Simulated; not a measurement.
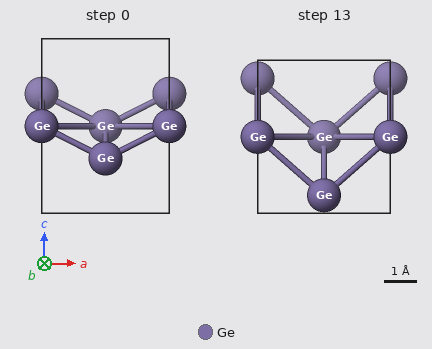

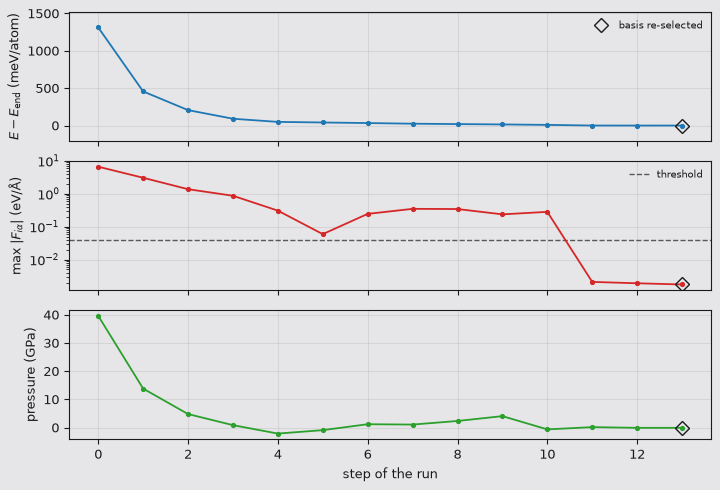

First and last geometry of a relaxation of crystalline Ge (a generated structure, set up in P4/nmm) (coarse preliminary run), with the history of the run. A ball-and-stick model of the cell of the calculation, seen along the b axis.

These are results of DFT PBE, scalar-relativistic, plane waves, PAW, not measurements.

Input file:
```yaml
crystal:
  lattice:
    - [3.99692087, 0.0, 0.0]
    - [0.0, 3.99692087, 0.0]
    - [0.0, 0.0, 5.46537918]
  atoms:
    - { symbol: Ge, position: [0.0, 0.0, 0.5] }
    - { symbol: Ge, position: [0.5, 0.5, 0.5] }
    - { symbol: Ge, position: [0.0, 0.5, 0.68540432] }
    - { symbol: Ge, position: [0.5, 0.0, 0.31459568] }
basis:
  ecutwfc: 420
kpoints:
  mp_grid: { grid: [4, 4, 4] }
hamiltonian:
  xc: pbe
scf:
  occupations: { method: gaussian, width: 0.1 }
  lower_state_search: "off"
output:
  forces: true
  stress: true
  eigenvalues: true
relax:
  adjacent_minimum: "off"
  f_tol: 0.04
  max_steps: 70
  cell: { stress_tol: 0.4 }
```

Command:
```bash
dft run input.yaml --threads 1 --pin off --max-ram 2560MiB --backend cpu --events-out ev --progress --plain --runs-dir out
```

### Did the run converge, and what did it change?

It converged. After 12 accepted moves (13 points after the start) the energy has fallen by 1314 meV per atom. Largest force component: 6.6 eV/Å at the start, 0.0017 eV/Å at the end. Pressure: 39.63 GPa at the start and −0.08 GPa at the end. The SCF was repeated once at an unchanged geometry on a basis and grid sized afresh for the cell, which shifted the energy by 0.1 meV per atom at most. The largest moves relative to the cell, 0.94 Å, are those of Ge3 and Ge4. Ge3 goes along +c. Cell: a = b 3.997 → 4.155 Å (+3.9 %), c 5.465 → 4.793 Å (−12.3 %). Volume −5.2 %. Some distances before and after: Ge1–Ge3 2.241 → 2.767 Å, Ge1–Ge2 2.826 → 2.938 Å. Among the angles between lasting bonds that change: Ge1–Ge3–Ge1 126.2° → 97.3°, Ge1–Ge3–Ge2 78.2° → 64.1°. The space group stays P4/nmm (No. 129).

Limits of the set-up: the k-point mesh may be coarse for a cell with partly filled bands.

Timing: the PBE cell relaxation behind this (4 atoms in its input) took 24 s (wall time) on one thread of Intel Xeon 6975P-C (Granite Rapids), with a peak memory of 0.43 GiB. The host was shared, so the time is rough. The program was a development build.
